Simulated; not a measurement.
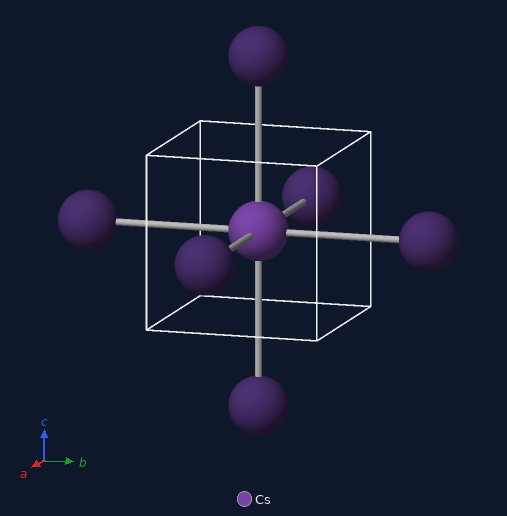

Ball-and-stick representation of a periodic structure, projected slightly off an axis. The unit cell is drawn as a box. Bonded neighbours in the next cells are drawn too, in fainter colours.

Cs, a = 5.043 Å, b = 5.043 Å, c = 5.036 Å, α = 90.00°, β = 90.00°, γ = 90.00°. Within 0.01 Å the space group is Pm-3m (No. 221), primitive cubic: simple cubic (α-Po type). The cell started as a random cell made by a generator, so it need not be a real form of the element. Earlier steps of the study, as a rule a relaxation of our own, may have changed the cell and positions, so they can lie some per cent off the listed ones. The program was used for an electronic-structure calculation on it.

This one geometry was computed with an electronic-structure code (DFT, plane waves, PAW) at three levels of theory: PBE, r2SCAN and PBEsol.

### How does the band gap change with the level of theory?

All levels give a metal.

### Collect the results in a table.

| level | cutoff (eV) | k-mesh of the run's cell | gap (eV) | pressure (GPa) |
| --- | --- | --- | --- | --- |
| PBE | 420 | 12×12×12 | metal | 0.0 |
| r2SCAN | 500 | 12×12×12 | metal | 0.0 |
| PBEsol | 420 | 12×12×12 | metal | -0.1 |

Gaps are taken on the k-mesh or band path of each run.

Wall times: PBE single point, 30 s; PBEsol single point, 45 s; r2SCAN single point, 83 s. They ran on one thread of Intel Xeon at 2.7 GHz. Launch command: `dft run input.yaml --threads 1 --pin off --max-ram 2560MiB --backend cpu --events-out ev --progress --plain --runs-dir out`. Each time covers all that its run computed. The hosts were shared, and the program was a development build.
